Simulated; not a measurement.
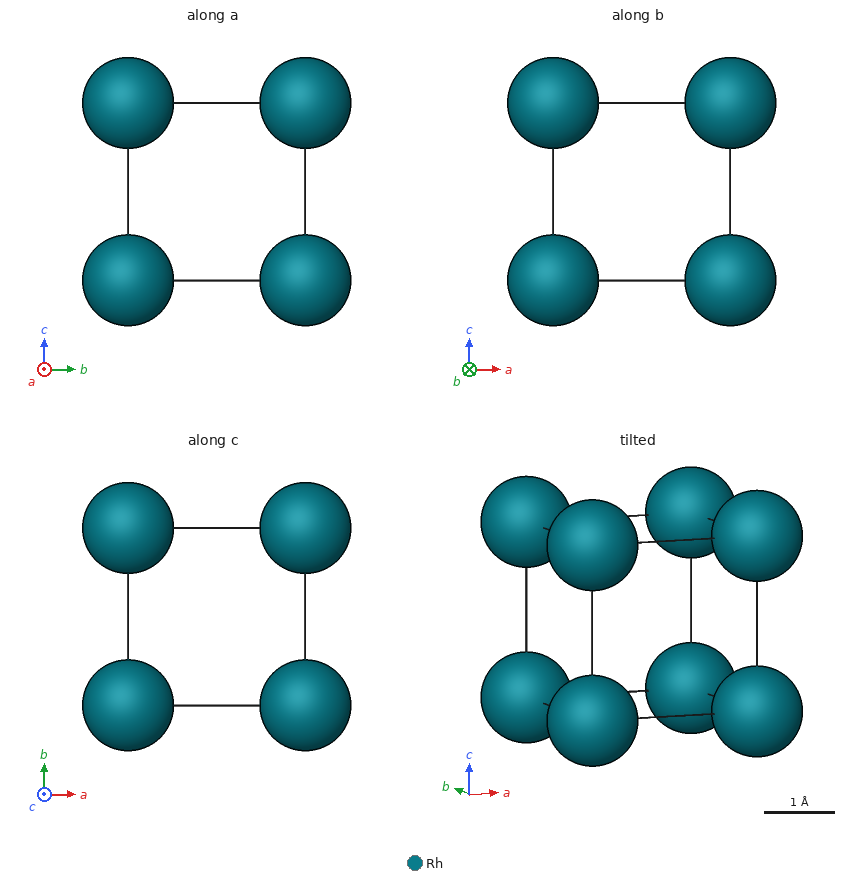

Shown here is a spheres-only view of the crystal, taken along the a axis, along the b axis, along the c axis and slightly off an axis. The conventional unit cell is outlined; an atom on or near a face, edge or corner is repeated at each equivalent position.

Lattice parameters: a = 2.536 Å, b = 2.536 Å, c = 2.536 Å, α = 90.00°, β = 90.00°, γ = 90.00°. Put a along x and b in the xy plane.

### Turn the picture into a POSCAR file.

```
Rh
1.0
     2.536    0.000    0.000
     0.000    2.536    0.000
     0.000    0.000    2.536
Rh
1
Direct
  0.0000 0.0000 0.0000
```

The structure comes from a structure type filled with this element by a generator (whether the element takes this form wasn't checked). The final geometry of a relaxation with the program, DFT, PBE, PAW with the program's earlier generated frozen-core files (soft_1), scalar-relativistic is shown.

Timing: the run behind this took 6.6 s on one thread of Arm Neoverse V1, with a peak memory of 0.28 GiB. The host was shared, so the time is rough. The program was a development build.
